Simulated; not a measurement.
Ni

```xyz
2
Lattice="-1.3461 1.6351 1.1998 1.6351 -1.3461 1.1998 2.7882 2.7882 -0.6705" Properties=species:S:1:pos:R:3 pbc="T T T"
Ni    1.7387    2.7327    0.6969
Ni    1.3382    0.3450    1.0322
```

Space group P6₃/mmc (the run itself found C2/c); set up as Ni, beta-Sn type; a generated structure, not necessarily the stable one; changed on purpose from its base cell (volume × 0.92); computed pressure about 19 GPa in this cell; spin-polarised.

Level of theory: DFT, revPBE, plane waves (420 eV) with PAW, scalar-relativistic.

In a PAW calculation such maps are meaningful between the atoms, not at the nuclei.

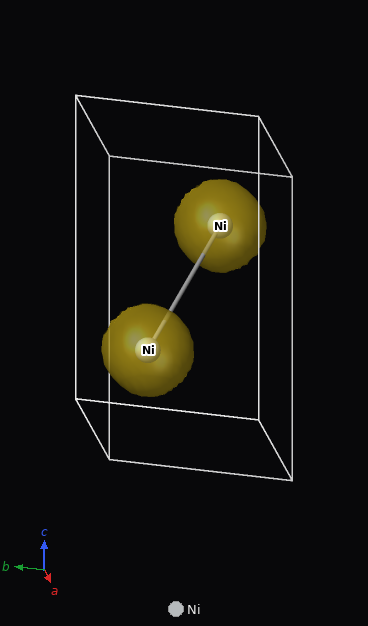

Figure 1. Isosurface of the spin density (up minus down) at +0.2 e/Å³ (yellow), seen at an oblique angle. Sticks mark near contacts.

### Describe the spin distribution.

The largest spin moments sit on Ni: +0.6 μB (×2) in one cell of 2 atoms: parallel main moments (a ferromagnetic arrangement) in this solution. The cell of the calculation (2 atoms) carries 1.2 μB of net spin moment.

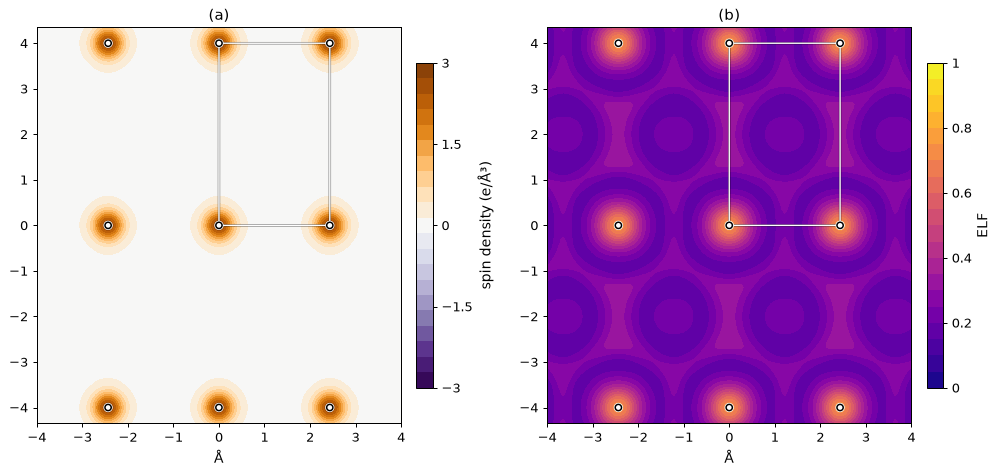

Figure 2. (a) magnetisation density (up minus down); (b) electron localisation function on the (100) plane of the conventional cell. Circles mark the nuclei in the plane (Ni).

### Describe what can be read from this map.

The plane passes through Ni nuclei. Atoms just off the plane (Ni, 0.7 Å away) can leave unmarked features too. Ni–Ni (2.43 Å): the ELF is about 0.25 at the midpoint; no shared electron pair shows on this line. The features right at Ni lie inside the PAW spheres, where the map follows smoothed inner orbitals and isn't to be read closely.

### Does the calculation give a band gap?

It is metallic or semimetallic at this level of theory: no gap opens.

Timing: the revPBE equation of state behind this (2 atoms in its input) took 36 s (wall time) on 2 threads of Intel Xeon Platinum 8488C (Sapphire Rapids). Launch command: `dft run input.yaml --threads 2 --pin off --max-ram 5120MiB --backend cpu --events-out ev --progress --plain --runs-dir out`. The host was shared with other jobs. The program was a development build.
